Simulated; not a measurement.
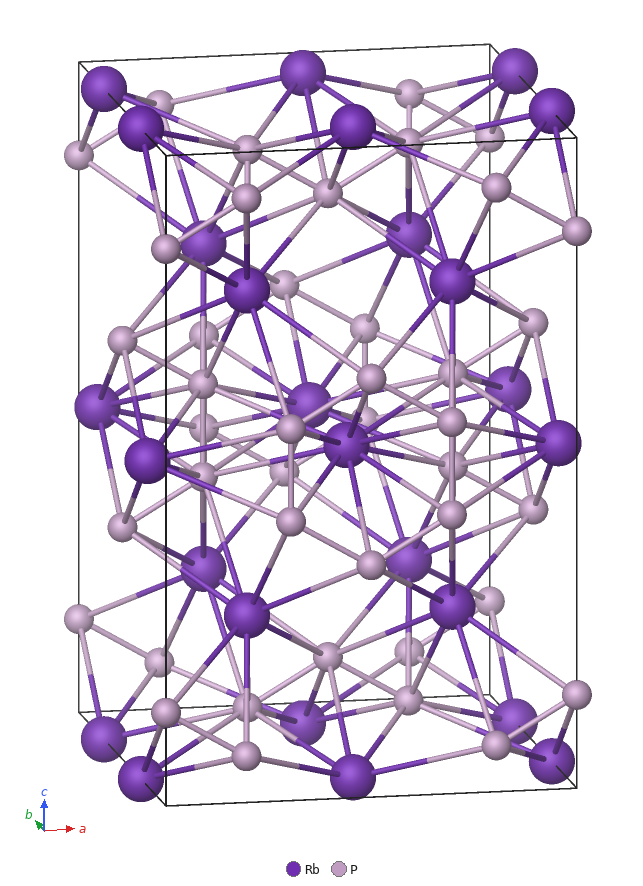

An orthographic ball-and-stick view of the structure, slightly off an axis. The lines enclose the conventional unit cell; boundary atoms appear with their images. Cell: a = 9.28 Å, b = 9.81 Å, c = 14.75 Å, α = 90.00°, β = 90.00°, γ = 90.00°.

The model is a generated cell, made by putting these elements into a known structure type (the compound may or may not exist in this form); its atoms and cell weren't optimised. The program was used for an electronic-structure calculation on it.

Notes on the structure:

Answer. The compound is Rb2P3. It is face-centred orthorhombic, space group Fmmm (No. 69). The cell holds 40 atoms (16 Rb, 24 P), Z = 8. P bonds to six Rb and two P (about 3.5 to 3.7 Å to Rb, 2.1 Å to P). Rb takes two kinds of site: 8f with eight P at about 3.6 to 3.7 Å; 8h with ten P at about 3.5 to 3.7 Å. With all bonds counted the structure is a three-dimensional framework. Leaving out the bonds to Rb, what remains is separate P6 groups.

Setup: unnamed code, DFT, PAW plane waves, r2SCAN; wavefunction cutoff 500 eV, k-points about 0.26 Å⁻¹ apart, Gaussian smearing of 0.11 eV, no spin polarisation.

Is it conducting or gapped at this level?

Answer. A semiconductor at this level, with a gap of 1.12 eV on the k-mesh.

What are the atomic charges by Bader's partition?

Answer. Rb +0.80 e; P -0.53 e.

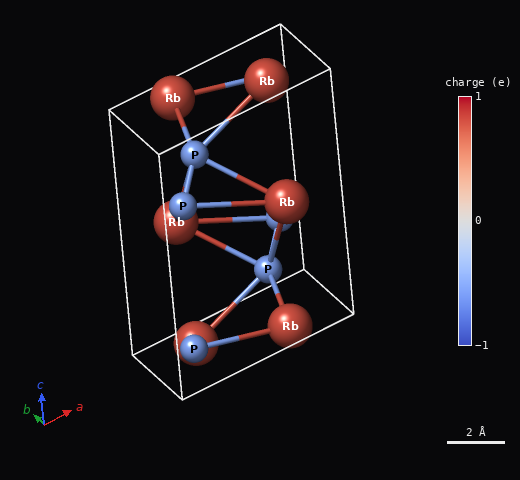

The atoms coloured by those charges. The run's cell of 10 atoms is drawn, so axes and origin can differ from the first picture.

Is this an equilibrium geometry for the method given?

Answer. No. The largest force is 0.87 eV/Å, on P. The pressure is 0.7 GPa. The stress isn't hydrostatic: its largest component is 2.0 GPa in size.

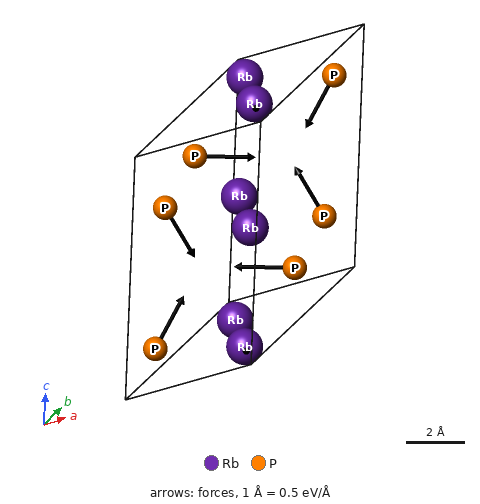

The forces as arrows. The run's cell of 10 atoms is drawn, so axes and origin can differ from the first picture.

Time and hardware: the run behind this (10 atoms in its input) took 2.5 min on one thread (processor not recorded). The program was a development build.
